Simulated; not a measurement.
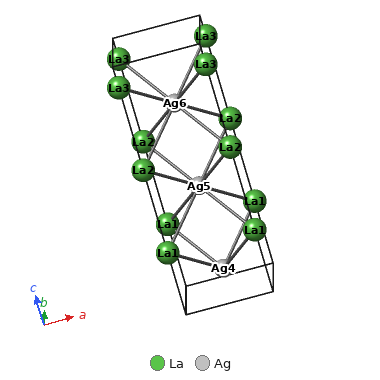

The system is LaAg (Pm-3m, No. 221; 6 atoms in the cell); the picture shows the reference structure. Gamma surface: rigid slide across a plane, one fault a cell; the plane is (1 0 0) of the conventional cell, and the faces at the cut hold La and Ag. Places are given modulo a cell vector. The map is drawn in real space over the plane of the slide. Nothing is relaxed (rigid halves, spacing across the cut fixed). The grid has 12 × 12 points; 25 points were computed and 110 follow by symmetry. At 9 points there is no value (left out of the scan, as a rule where atoms come close). All energies are given in meV/Å² relative to the lowest grid point. The calculation used an electronic-structure code, DFT PBEsol, scalar-relativistic, plane waves, PAW. Settings: cutoff 420 eV, k-mesh 12×12×4 in the order of the run's cell vectors, gaussian smearing 0.15 eV, no spin polarisation.

Its coordinates:

```
CELL_PARAMETERS angstrom
0.00000 -3.75270 0.00000
0.00000 0.00000 -3.75270
11.25811 0.00000 0.00000
ATOMIC_POSITIONS crystal
La 0.00000 0.00000 0.24998
La 0.00000 0.00000 0.58332
La 0.00000 0.00000 0.91665
Ag 0.50000 0.50000 0.08332
Ag 0.50000 0.50000 0.41665
Ag 0.50000 0.50000 0.74998
```

Range: slide along a1 from 0.000 to 0.917; slide along a2 from 0.000 to 0.917.

Question: Predict the map.

Answer: The lowest grid point is at (0/12, 0/12) of the cell vectors. No other kind of well shows on this grid. The highest grid point, (4/12, 6/12) of the cell vectors, lies 369 meV/Å² above the lowest. On the interpolated surface the easiest way out of the lowest well to its copy in the next cell or period passes a barrier of about 75 meV/Å².

```
slide along a2 ↓, slide along a1 →  0/12  1/12  2/12  3/12  4/12  5/12  6/12  7/12  8/12  9/12  10/12  11/12
                             11/12     4     9    22    42    66    85    92    85    66    42     22      9
                             10/12    15    22    42    72   107   136   147   136   107    72     42     22
                              9/12    33    42    72   119   175   223   243   223   175   119     72     42
                              8/12    52    66   107   175   261   338   369   338   261   175    107     66
                              7/12    69    85   136   223   338     –     –     –   338   223    136     85
                              6/12    75    92   147   243   369     –     –     –   369   243    147     92
                              5/12    69    85   136   223   338     –     –     –   338   223    136     85
                              4/12    52    66   107   175   261   338   369   338   261   175    107     66
                              3/12    33    42    72   119   175   223   243   223   175   119     72     42
                              2/12    15    22    42    72   107   136   147   136   107    72     42     22
                              1/12     4     9    22    42    66    85    92    85    66    42     22      9
                              0/12     0     4    15    33    52    69    75    69    52    33     15      4
```

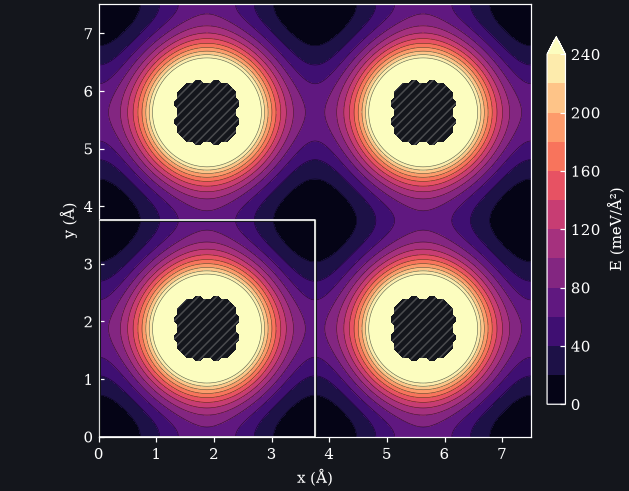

The picture shows filled contours, the outline of one cell of the 2 × 2 shown, one colour for all values above the top of the scale, hatched blanks where no value was computed. Between grid points the surface is interpolated.

Each point was launched as `dft run input.yaml --threads 4 --pin off --max-ram 10240MiB --backend cpu --events-out ev --progress --plain --runs-dir out`. Time for the 25 points that were run: 27 min on 4 threads of Intel(R) Xeon(R) Processor, on a shared host.
